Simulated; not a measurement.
Band-structure calculation of MgO (part 2 of 2)

MgO (P6₃mc, 4 atoms in the cell); DFT, r2SCAN0, plane waves, PAW, no spin polarisation; cutoff 500 eV, 6×6×4 k-mesh, fixed occupations. The structure was built on a prototype by a generator. The geometry comes from this level: r2SCAN.

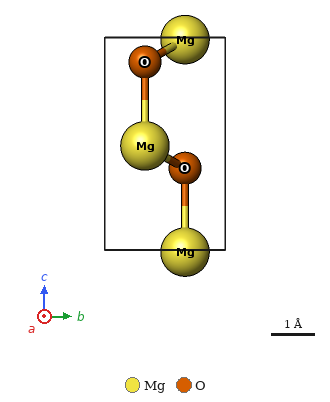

Fig. 1: The input geometry (ball-and-stick view of the cell of the calculation, along the a axis).

**File bands.tsv, continued**
```
1.103211	-77.884511	-77.883107	-41.712714	-41.700800	-41.700305	-41.689568	-41.683621	-41.671139	-17.637833	-17.382132	-3.239576	-2.320560	-1.838626	-1.324861	-0.846274	-0.513192	10.817140	11.053508	12.420475	14.127913	16.402780
1.740151	-77.883599	-77.883599	-41.703960	-41.703960	-41.694294	-41.692679	-41.692679	-41.679288	-17.458888	-17.458888	-2.879086	-2.008801	-2.008801	-1.396137	-1.257039	-1.257039	11.209919	11.393476	13.526598	13.526598	16.618796
3.158664	-77.885517	-77.885517	-41.703847	-41.703847	-41.670257	-41.670257	-41.670257	-41.670257	-17.931168	-17.931168	-2.075877	-2.075877	-0.580151	-0.580151	-0.580151	-0.580151	8.918688	8.918688	16.566117	16.566117	18.133189
4.261876	-77.883818	-77.883818	-41.717049	-41.717049	-41.684619	-41.684619	-41.677374	-41.677374	-17.501158	-17.501158	-3.286483	-3.286483	-0.941766	-0.941766	-0.758841	-0.758841	10.341935	10.341935	14.230496	14.230496	17.169266
4.898815	-77.883607	-77.883607	-41.715442	-41.715442	-41.686786	-41.686786	-41.681157	-41.681157	-17.448051	-17.448051	-2.726848	-2.726848	-2.210767	-2.210767	-0.409982	-0.409982	11.501090	11.501090	13.174734	13.174734	16.551063
```

**File rho_z.tsv**
```
# z_ang	rho[e/angstrom^3]
# format = dft-planar-average/11
# lattice	3.288217187	0.000000000	0.000000000
# lattice	-1.644108593	2.847679617	0.000000000
# lattice	0.000000000	0.000000000	5.034366411
# sites	4
# site	12	-0.000000000	1.898453078	-0.049530691
# site	12	1.644108593	0.949226539	2.467652515
# site	8	-0.000000000	1.898453078	1.937418095
# site	8	1.644108593	0.949226539	4.454601301
0.000000	1.620930e0
0.125859	1.266598e0
0.251718	7.976288e-1
0.377577	4.077274e-1
0.503437	1.882012e-1
0.629296	1.050267e-1
0.755155	8.656825e-2
0.881014	9.280863e-2
1.006873	1.146762e-1
1.132732	1.536002e-1
1.258592	2.148320e-1
1.384451	3.081159e-1
1.510310	4.402530e-1
1.636169	5.951663e-1
1.762028	7.405850e-1
1.887887	8.713331e-1
2.013747	1.034676e0
2.139606	1.275775e0
2.265465	1.549832e0
2.391324	1.712032e0
2.517183	1.620930e0
2.643042	1.266598e0
2.768902	7.976288e-1
2.894761	4.077274e-1
3.020620	1.882012e-1
3.146479	1.050267e-1
3.272338	8.656825e-2
3.398197	9.280863e-2
3.524056	1.146762e-1
3.649916	1.536002e-1
3.775775	2.148320e-1
3.901634	3.081159e-1
4.027493	4.402530e-1
4.153352	5.951663e-1
4.279211	7.405850e-1
4.405071	8.713331e-1
4.530930	1.034676e0
4.656789	1.275775e0
4.782648	1.549832e0
4.908507	1.712032e0
```

**File v_z.tsv**
```
# z_ang	v_es[eV]	v_tot[eV]
# format = dft-planar-average/11
# xc	r2scan0
# density_cutoff_ev	2000
# datasets	Mg=:simpson_from_first_knot:soft:fock:shift=0	O=:simpson_from_first_knot:soft:fock:shift=0
# lattice	3.288217187	0.000000000	0.000000000
# lattice	-1.644108593	2.847679617	0.000000000
# lattice	0.000000000	0.000000000	5.034366411
# sites	4
# site	12	-0.000000000	1.898453078	-0.049530691
# site	12	1.644108593	0.949226539	2.467652515
# site	8	-0.000000000	1.898453078	1.937418095
# site	8	1.644108593	0.949226539	4.454601301
0.000000	-3.704565e0	-1.253047e1
0.125859	-1.810249e0	-9.998521e0
0.251718	1.514709e-1	-7.286931e0
0.377577	2.313244e0	-4.307335e0
0.503437	4.383885e0	-1.488785e0
0.629296	6.028512e0	4.724131e-1
0.755155	7.188421e0	1.710831e0
0.881014	7.997001e0	2.656802e0
1.006873	8.536097e0	2.764918e0
1.132732	8.814481e0	2.520594e0
1.258592	8.489841e0	1.634751e0
1.384451	7.126325e0	-3.672131e-1
1.510310	5.257512e0	-2.847957e0
1.636169	3.282722e0	-5.395486e0
1.762028	1.226755e0	-7.846186e0
1.887887	-8.461808e-1	-1.032422e1
2.013747	-2.784161e0	-1.258604e1
2.139606	-4.311897e0	-1.429674e1
2.265465	-5.118156e0	-1.494806e1
2.391324	-4.964029e0	-1.438139e1
2.517183	-3.704565e0	-1.253047e1
2.643042	-1.810249e0	-9.998521e0
2.768902	1.514709e-1	-7.286931e0
2.894761	2.313244e0	-4.307335e0
3.020620	4.383885e0	-1.488785e0
3.146479	6.028512e0	4.724131e-1
3.272338	7.188421e0	1.710831e0
3.398197	7.997001e0	2.656802e0
3.524056	8.536097e0	2.764918e0
3.649916	8.814481e0	2.520594e0
3.775775	8.489841e0	1.634751e0
3.901634	7.126325e0	-3.672131e-1
4.027493	5.257512e0	-2.847957e0
4.153352	3.282722e0	-5.395486e0
4.279211	1.226755e0	-7.846186e0
4.405071	-8.461808e-1	-1.032422e1
4.530930	-2.784161e0	-1.258604e1
4.656789	-4.311897e0	-1.429674e1
4.782648	-5.118156e0	-1.494806e1
4.908507	-4.964029e0	-1.438139e1
```

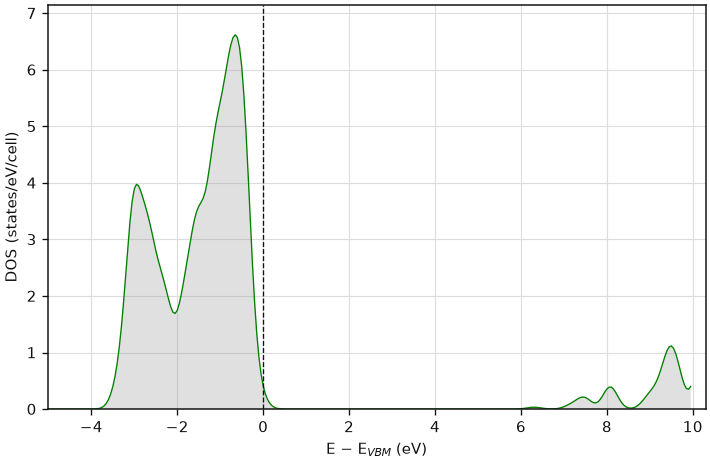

Fig. 2: Density of states (the curve is built from the levels of the k mesh with Gaussians 0.4 eV wide, which also blur the band edges), with energies from the valence-band top. There is a gap of 6.30 eV on the k-point mesh. Small ripples come from the finite k-point mesh.

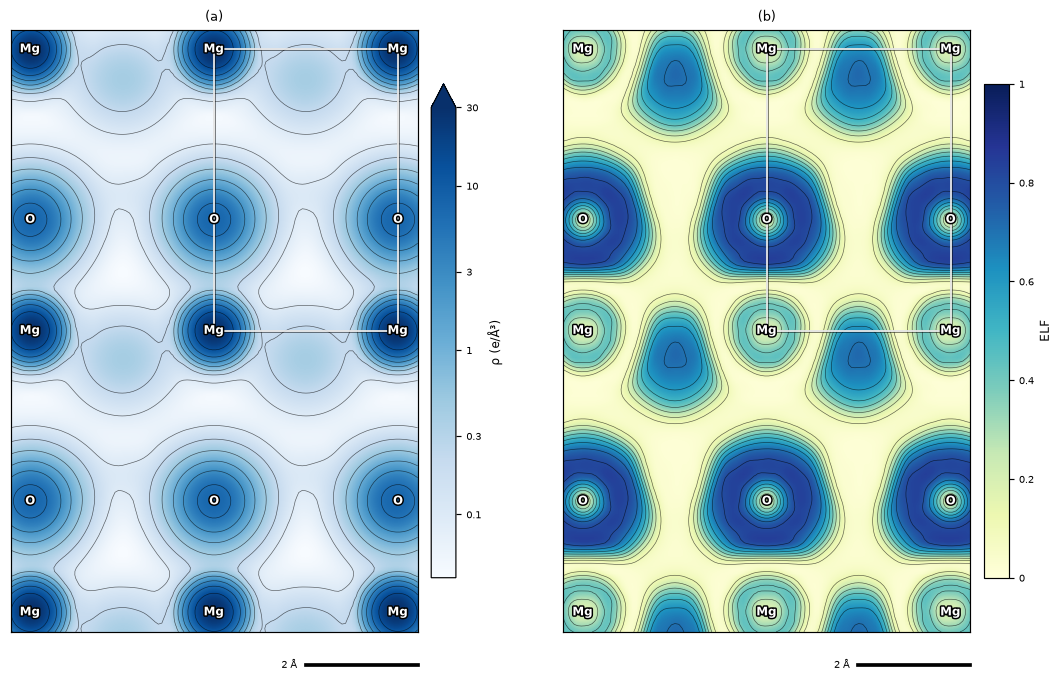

Fig. 3: (a) valence charge density (pseudo); (b) electron localisation function on the (100) plane of the conventional cell. The plane passes through Mg and O nuclei. Mg–O (1.99 Å): the density is about 0.44 e/Å³ at the midpoint; the ELF is about 0.35 at the midpoint. Away from the nuclei the density in this plane falls to 0.04 e/Å³ at its lowest. Core electrons are frozen (PAW), so the fields are smoothed inside the atomic spheres.

This output came from the following input.

**Input**
```yaml
crystal:
  lattice:
    - [3.2882171868, 1.0e-10, 0.0]
    - [-1.6441085934, 2.8476796169, 0.0]
    - [0.0, 0.0, 5.0343664111]
  atoms:
    - { symbol: Mg, position: [0.3333333333, 0.6666666667, -0.0098385153] }
    - { symbol: Mg, position: [0.6666666667, 0.3333333333, 0.4901614847] }
    - { symbol: O, position: [0.3333333333, 0.6666666667, 0.3848385153] }
    - { symbol: O, position: [0.6666666667, 0.3333333333, 0.8848385153] }
kpoints:
  mp_grid: { grid: [6, 6, 4] }
  band_path:
    path:
      - [0.0, 0.0, 0.0]
      - [0.5, 0.0, 0.0]
      - [0.3333333333, 0.3333333333, 0.0]
      - [0.0, 0.0, 0.5]
      - [0.5, 0.0, 0.5]
      - [0.3333333333, 0.3333333333, 0.5]
    npoints: 1
hamiltonian:
  xc: r2scan0
scf:
  occupations: { method: fixed }
  n_extra_bands: 5
output:
  forces: true
  stress: true
  eigenvalues: true
  write_density: true
  write_potential: true
  elf: true
  volumetric_format: npy
```

Launched with:
```bash
dft run input.yaml --threads 2 --pin off --max-ram 2211MiB --backend cpu --events-out ev --progress --plain --runs-dir out
```

**Results in brief**

| quantity | value |
| --- | --- |
| outcome | converged |
| space group (tolerance 0.01 Å) | P6₃mc (186) |
| electrons treated | 32 |
| free energy | −4995.0352 eV |
| Fermi energy | 3.094 eV |
| gap on the k-point mesh | 6.30 eV |
| pressure | −2.31 GPa |
| largest force (length of the vector) | 0.010 eV/Å |
| hardware | 2 threads of Arm Neoverse N1, 98 GiB of memory available, shared host |
| wall time | 94 s (CPU time 3 min) |
| peak memory | 1.2 GiB |

The program warns: the exchange loop's threshold is looser than advised for the stress; the SCF threshold is looser than advised for the printed stress.
